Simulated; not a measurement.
## GdSn3: single-point calculation

System: GdSn3 (Pm-3m, 4 atoms in the cell).
Method: DFT, PBE, plane waves, PAW, spin-polarised.

The structure was built on a prototype by a generator; it need not be a known phase. Figures and captions count atoms from 1; the log counts them from 0 in places.

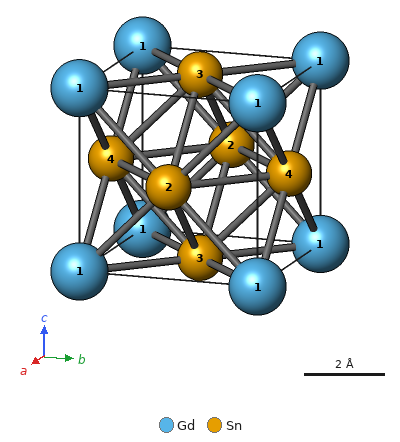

*The input geometry (ball-and-stick view of the cell of the calculation, seen slightly off an axis; atoms are numbered from 1 in the order of the input).*

Near neighbours in the crystal (not all of them lie inside the picture): Gd has 12 Sn at 3.35 Å; Sn has 4 Gd at 3.35 Å and 8 Sn at 3.35 Å.

## Input file
```yaml
crystal:
  lattice:
    - [4.7350887824, 0.0, 0.0]
    - [0.0, 4.7350887824, 0.0]
    - [0.0, 0.0, 4.7350887824]
  atoms:
    - { symbol: Gd, position: [0.0, 0.0, 0.0], spin: 7.53 }
    - { symbol: Sn, position: [0.0, 0.5, 0.5] }
    - { symbol: Sn, position: [0.5, 0.5, 0.0] }
    - { symbol: Sn, position: [0.5, 0.0, 0.5] }
kpoints:
  mp_grid: { grid: [10, 10, 10] }
hamiltonian:
  xc: pbe
scf:
  occupations: { method: gaussian, width: 0.1 }
  mixing: { preconditioner: none }
output:
  forces: true
  eigenvalues: true
  stress: true
magnetization:
  spin_polarized: true
accuracy: high
```

Launch command:
```bash
dft run input.yaml --threads 4 --pin off --max-ram 10240MiB --backend cpu --events-out ev --progress --plain --runs-dir out
```

## Log
```
Engine: dft, aarch64-unknown-linux-gnu
Pseudopotentials: kind: paw
Pseudopotential: Gd, paw, valence charge 18, recommended cutoff 420 eV (normal), Gd.paw
Pseudopotential: Sn, paw, valence charge 14, recommended cutoff 420 eV (normal), Sn.paw
Functional definition: PBE
  parameter kappa = 0.804
  parameter beta = 0.06672455060314922
  exchange = pbe_x(kappa = kappa, mu = beta*pi^2/3)
  correlation = pbe_c(beta = beta)
Crystal: 4 atoms, lattice volume = 106.166 Å³
Basis set: ecut = 420 eV, 2103 PW (Γ), exchange–correlation on 72×72×72 points (8 copies of the dense FFT grid, shifted against one another)
Bands: 41, of which v1, the nominal top of the filled ones, is band 30 counted from 1 (29 counted from 0)
Symmetry: 48 space group operations
Space group: Pm-3m (ITA 221), of the structure as read, at distance tolerance 4.7e-5 Å
Magnetic group: BNS 221.92 (UNI 1594), of the structure as read, at distance tolerance 4.7e-5 Å
k-points: 56 of 1000
Non-local potential: Gd, projectors of the file, l = 0: 3, l = 1: 2, l = 2: 2, l = 3: 3
Non-local potential: Sn, projectors of the file, l = 0: 2, l = 1: 2, l = 2: 2, l = 3: 2
PAW form: soft (Blöchl's): semilocal exchange-correlation on the pseudo side does not see the compensation charge
PAW one-centre angular grid: Gd, 590 points (default); XC on 64 Gauss nodes
PAW one-centre angular grid: Sn, 590 points (default); XC on 64 Gauss nodes
Initial density: superposition of atomic densities (chi_scale 0.1, normalization cell, long waves kept (reshape's long-wave potential 0.00 eV rms))
Starting moments: Σ|m| = 7.53 μB on 1 of 4 sites
Initial wavefunctions: pseudopotential atomic-orbital guess
Functional: x = pbe(κ = 0.804, μ = 0.2195149727645171), c = pbe(β = 0.06672455060314922)
SCF iter   1: F=—  HF=-27407.803500 eV  |F-HF|=—  |Δ(HF+E_count)|=         —  Δρ=1.96e-2 (↑1.96e-2 ↓1.83e-2)  dr2=4.22e0  dr2_m=3.43e-2  M=6.809 μB ∫|m|=7.010 μB  β_m=0.30  ethr=3.10e-3  ⟨swp⟩=7.3  Hψ=18906  notcnv=0
Mixer restart at iter 1: flushing history
SCF iter   2: F=—  HF=-27406.679264 eV  |F-HF|=—  |Δ(HF+E_count)|=    1.12e0  Δρ=1.47e-2 (↑6.29e-3 ↓1.47e-2)  dr2=3.48e-1  dr2_m=4.58e-2  M=6.761 μB ∫|m|=6.983 μB  β_m=0.29  ethr=3.10e-3  ⟨swp⟩=3.8  Hψ=11055  notcnv=0  defer=225
SCF iter   3: F=—  HF=-27406.697096 eV  |F-HF|=—  |Δ(HF+E_count)|=   1.78e-2  Δρ=8.80e-3 (↑5.68e-3 ↓8.80e-3)  dr2=6.99e-2  dr2_m=3.46e-2  M=6.737 μB ∫|m|=6.976 μB  β_m=0.47  ethr=5.80e-4  ⟨swp⟩=2.8  Hψ=8867  notcnv=0  defer=267
SCF iter   4: F=—  HF=-27406.739206 eV  |F-HF|=—  |Δ(HF+E_count)|=   4.21e-2  Δρ=5.06e-3 (↑1.80e-3 ↓5.06e-3)  dr2=1.40e-2  dr2_m=8.96e-3  M=6.726 μB ∫|m|=6.990 μB  β_m=0.56  ethr=1.17e-4  ⟨swp⟩=2.1  Hψ=8793  notcnv=0  defer=267
SCF iter   5: F=—  HF=-27406.768721 eV  |F-HF|=—  |Δ(HF+E_count)|=   2.95e-2  Δρ=1.73e-3 (↑6.85e-4 ↓1.73e-3)  dr2=1.70e-3  dr2_m=1.28e-3  M=6.727 μB ∫|m|=7.005 μB  β_m=0.69  ethr=2.33e-5  ⟨swp⟩=2.0  Hψ=8555  notcnv=0  defer=267
SCF iter   6: F=—  HF=-27406.776724 eV  |F-HF|=—  |Δ(HF+E_count)|=   8.00e-3  Δρ=8.75e-4 (↑3.25e-4 ↓8.75e-4)  dr2=7.25e-4  dr2_m=2.62e-4  M=6.747 μB ∫|m|=7.021 μB  β_m=0.85  ethr=2.83e-6  ⟨swp⟩=2.0  Hψ=8825  notcnv=0  defer=267
SCF iter   7: F=—  HF=-27406.779893 eV  |F-HF|=—  |Δ(HF+E_count)|=   3.17e-3  Δρ=1.38e-4 (↑1.09e-4 ↓1.38e-4)  dr2=1.92e-5  dr2_m=1.13e-5  M=6.774 μB ∫|m|=7.036 μB  β_m=0.85  ethr=1.21e-6  ⟨swp⟩=2.2  Hψ=8440  notcnv=0  defer=267
SCF iter   8: F=—  HF=-27406.779968 eV  |F-HF|=—  |Δ(HF+E_count)|=   7.46e-5  Δρ=4.65e-5 (↑3.70e-5 ↓4.65e-5)  dr2=1.49e-6  dr2_m=1.41e-6  M=6.779 μB ∫|m|=7.039 μB  β_m=0.90  ethr=3.20e-8  ⟨swp⟩=2.2  Hψ=8064  notcnv=0  defer=267
SCF iter   9: F=—  HF=-27406.779979 eV  |F-HF|=—  |Δ(HF+E_count)|=   1.11e-5  Δρ=8.20e-6 (↑8.20e-6 ↓8.07e-6)  dr2=2.23e-8  dr2_m=5.81e-8  M=6.781 μB ∫|m|=7.041 μB  β_m=0.95  ethr=2.49e-9  ⟨swp⟩=2.4  Hψ=8192  notcnv=0  defer=267
iter 10 met the thresholds in force, and the SCF goes on for the forces or the stress (scf.convergence.dr2_threshold)
SCF iter  10: F=-27406.779979 eV  HF=-27406.779979 eV  |F-HF|=4.08e-8  |Δ(HF+E_count)|=   3.02e-7  Δρ=5.98e-6 (↑9.13e-7 ↓5.98e-6)  dr2=4.13e-8  dr2_m=9.95e-9  M=6.782 μB ∫|m|=7.041 μB  β_m=0.97  ethr=3.72e-11  ⟨swp⟩=9.7  Hψ=23354  notcnv=0
SCF iter  11: F=—  HF=-27406.779979 eV  |F-HF|=—  |Δ(HF+E_count)|=   1.28e-9  Δρ=6.41e-7 (↑1.89e-7 ↓6.41e-7)  dr2=1.54e-9  dr2_m=6.26e-11  M=6.782 μB ∫|m|=7.041 μB  β_m=0.76  ethr=3.72e-11  ⟨swp⟩=2.0  Hψ=7054  notcnv=0
SCF iter  12: F=—  HF=-27406.779979 eV  |F-HF|=—  |Δ(HF+E_count)|=  6.18e-11  Δρ=1.72e-7 (↑7.82e-8 ↓1.72e-7)  dr2=3.07e-11  dr2_m=1.12e-11  M=6.782 μB ∫|m|=7.041 μB  β_m=0.87  ethr=2.56e-12  ⟨swp⟩=2.0  Hψ=7494  notcnv=0
SCF iter  13: F=-27406.779979 eV  HF=-27406.779979 eV  |F-HF|=2.18e-11  |Δ(HF+E_count)|=  6.18e-11  Δρ=7.29e-8 (↑4.29e-8 ↓7.29e-8)  dr2=9.23e-12  dr2_m=8.81e-13  M=6.782 μB ∫|m|=7.041 μB  ethr=1.00e-12  ⟨swp⟩=3.4  Hψ=16782  notcnv=0
SCF 1 converged in 13 iterations: F = -27406.779979 eV  dr2 = 9.23e-12
  greatest PAW one-centre occupation: 0.999 electrons in one spin orbital (limit 2), on the Gd atom at site 0 (counted from 0), in its partial waves of l = 0
```

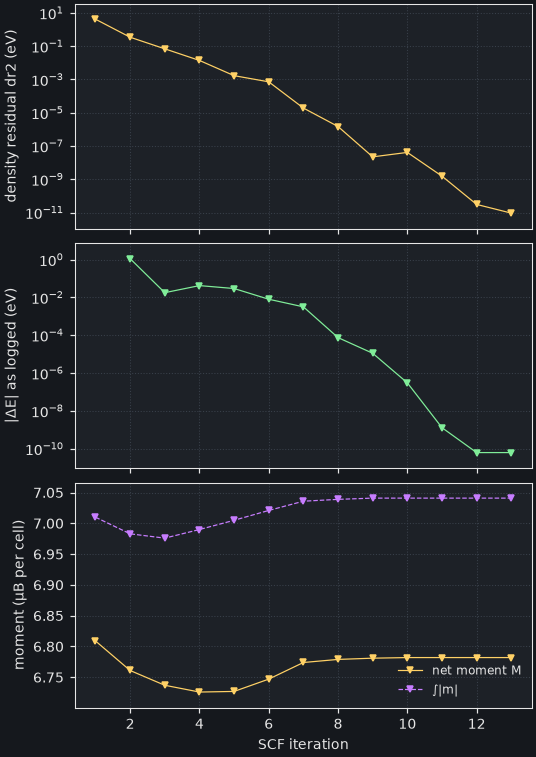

*Convergence of the self-consistent field: density residual dr2, size of the energy change and magnetic moment against the SCF iteration.*

The residual falls almost steadily, with no more than small rises. The net moment stays at 6.8 μB per cell.

```
SCF converged after 13 iterations
Magnetization: 6.7817 μB (33.3908 up, 26.6092 down)
Absolute magnetization: 7.0417 μB (∫|ρ↑−ρ↓|, with the PAW one-centre terms)
Spin contamination: 0.1516 ħ² per cell (⟨S²⟩ above its minimum at these occupations)
Per-site moments (μB) at R_I (Å): [(6.86897560784468, 1.3811380223665994), (-0.02999771825575736, 1.3811380223665994), (-0.029997718255756853, 1.3811380223665994), (-0.029997718255756374, 1.3811380223665994)]
Free energy (F): -27406.779979 eV
Harris-Foulkes:  -27406.779979 eV  (|F-HF|=2.18e-11)
Internal energy: -27406.765343 eV  (E = F + TS)
E sigma→0 (E₀):  -27406.772661 eV
Entropy (-TS):   -0.014636 eV (-3.659 meV/atom)
Fermi energy:    12.524913 eV
--- Per-component energies (eV) ---
  E_band       = -205.045076
  E_kinetic    = 960.337227
  E_local      = -4366.763284  (includes V_loc(G=0)·N_el)
  E_nonlocal   = 198.418746
  E_hartree    = 2358.454776
  E_xc         = -1380.664018
  E_vxc        = -540.865219  (∫ρ·V_xc dr)
  E_paw        = -18861.148167  (= ΣΔE_a)
  E_vpaw       = -1173.081883  (= ΣTr[D̂ρ^β])
  E_aug_tail   = -0.000001  (compensation charges beyond the density's cutoff)
  E_ewald      = -6315.400622
  E_smearing   = -0.014636  (= −TS)
  E_closure    = 0.000000  (closes the sum)
  Σ components = -27406.779979   (vs F -27406.779979, Δ=0.00e0)
--- Forces (eV/Å), atoms counted from 1 ---
  atom   1  Gd    -0.00000000    -0.00000000     0.00000000
  atom   2  Sn     0.00000000     0.00000000    -0.00000000
  atom   3  Sn     0.00000000    -0.00000000     0.00000000
  atom   4  Sn     0.00000000    -0.00000000    -0.00000000
  max |Σ_I F_I| component: 4.61e-29 eV/Å
--- Stress (GPa, compression-positive) ---
       -0.002354       0.000000       0.000000
        0.000000      -0.002354       0.000000
        0.000000      -0.000000      -0.002354
  P = ⅓ Tr σ = -0.0024 GPa (-0.024 kbar)
--- Band table (eV; the first three rows and the last of 112) ---
  k-point 0 ↑: bands = ["-32.7526", "-10.2445", "-10.2445", "-10.2445", "-9.0583", "-9.0563", "-9.0563", "-9.0563", "-8.9330", "-8.9330", "-8.9041", "-8.9041", "-8.8969", "-8.8969", "-8.8969", "-8.8102", "-8.8102", "-8.8102", "-8.7879", "1.8739", "7.2518", "7.2518", "7.9658", "7.9658", "7.9658", "7.9958", "7.9958", "7.9958", "8.0054", "9.6949", "9.6949", "9.6949", "13.7864", "13.7864", "13.7864", "13.8845", "14.4105", "14.4105", "14.4856", "14.4856", "14.4856"]
  k-point 1 ↑: bands = ["-32.7526", "-10.2498", "-10.2468", "-10.2468", "-9.0555", "-9.0535", "-9.0501", "-9.0501", "-8.9320", "-8.9299", "-8.9064", "-8.9038", "-8.8976", "-8.8942", "-8.8942", "-8.8163", "-8.8163", "-8.8102", "-8.7907", "1.9471", "6.8941", "7.2874", "7.9689", "7.9689", "7.9797", "7.9971", "7.9971", "8.0052", "8.0114", "9.7109", "9.7109", "9.9613", "13.2978", "13.3617", "13.3617", "13.7997", "14.1304", "14.4972", "15.0495", "15.0495", "15.6648"]
  k-point 2 ↑: bands = ["-32.7524", "-10.2637", "-10.2530", "-10.2530", "-9.0534", "-9.0399", "-9.0324", "-9.0324", "-8.9296", "-8.9214", "-8.9132", "-8.9029", "-8.8997", "-8.8872", "-8.8872", "-8.8337", "-8.8337", "-8.8102", "-8.7988", "2.1640", "6.1440", "7.3805", "7.9767", "7.9767", "7.9886", "8.0011", "8.0011", "8.0047", "8.0664", "9.7498", "9.7498", "10.5224", "12.2656", "12.8778", "12.8778", "13.8355", "14.4373", "15.0851", "15.8068", "15.8068", "16.0720"]
  k-point 55 ↓: bands = ["-29.7305", "-9.0100", "-9.0100", "-9.0100", "-8.9746", "-8.9746", "-8.9746", "-8.9707", "-8.9187", "-8.9187", "-8.9187", "-8.8799", "-8.8799", "-8.8117", "-8.8117", "-8.8117", "-8.0932", "-8.0932", "-8.0932", "5.3401", "5.3401", "5.3401", "7.6392", "9.2165", "9.2165", "9.2165", "13.0045", "13.0045", "13.0045", "13.0811", "13.0811", "13.0811", "13.1564", "13.6763", "15.8239", "15.8239", "16.6412", "16.6412", "16.6412", "18.3922", "18.3922"]
```

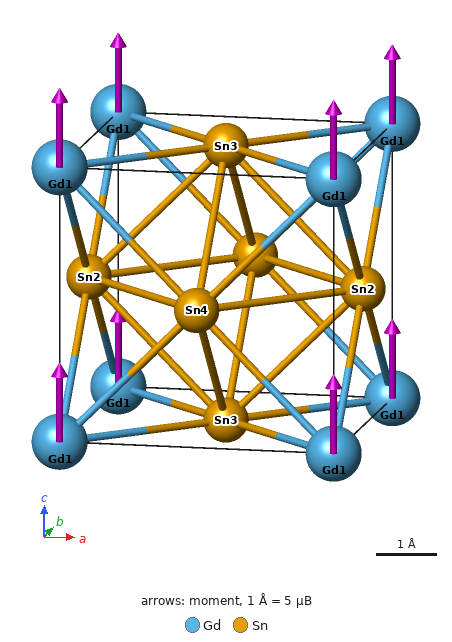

*Magnetic moments of the sites as pink arrows (ball-and-stick view of the cell of the calculation, seen slightly off an axis; atoms are numbered from 1 in the order of the input); small moments hardly show. The run is collinear, so the axis drawn is arbitrary.*

Site moments: Gd1 (6.87 μB). They are counted near the atoms and needn't add up to the moment of the cell.

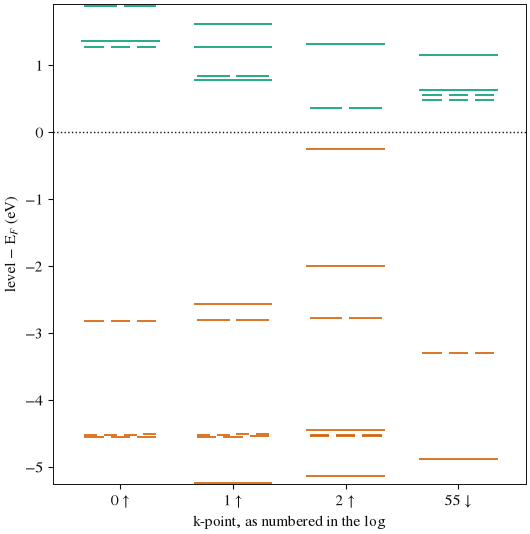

*Kohn–Sham levels near the Fermi level (dotted) at the few k-points that the log prints; levels within 0.02 eV of each other stand side by side.*

The system is metallic on the full mesh.

## Summary

```json
{"quantity": "outcome", "value": "converged"}
{"quantity": "space group (tolerance 0.01 Å)", "value": "Pm-3m (221)"}
{"quantity": "electrons treated", "value": "60"}
{"quantity": "free energy", "value": "−27406.7800 eV"}
{"quantity": "Fermi energy", "value": "12.525 eV"}
{"quantity": "gap on the k-point mesh", "value": "none (metallic)"}
{"quantity": "net moment of the cell", "value": "6.78 μB"}
{"quantity": "integrated absolute moment", "value": "7.04 μB"}
{"quantity": "pressure", "value": "0.00 GPa"}
{"quantity": "largest force (length of the vector)", "value": "under 0.001 eV/Å"}
{"quantity": "hardware", "value": "4 threads of Arm Neoverse V2, 24 GiB of memory available, shared host"}
{"quantity": "wall time", "value": "11 s (CPU time 42 s)"}
{"quantity": "peak memory", "value": "0.68 GiB"}
```

Settings chosen away from the usual ones: scf.mixing.preconditioner set to none; accuracy set to high; basis.ecutwfc removed.
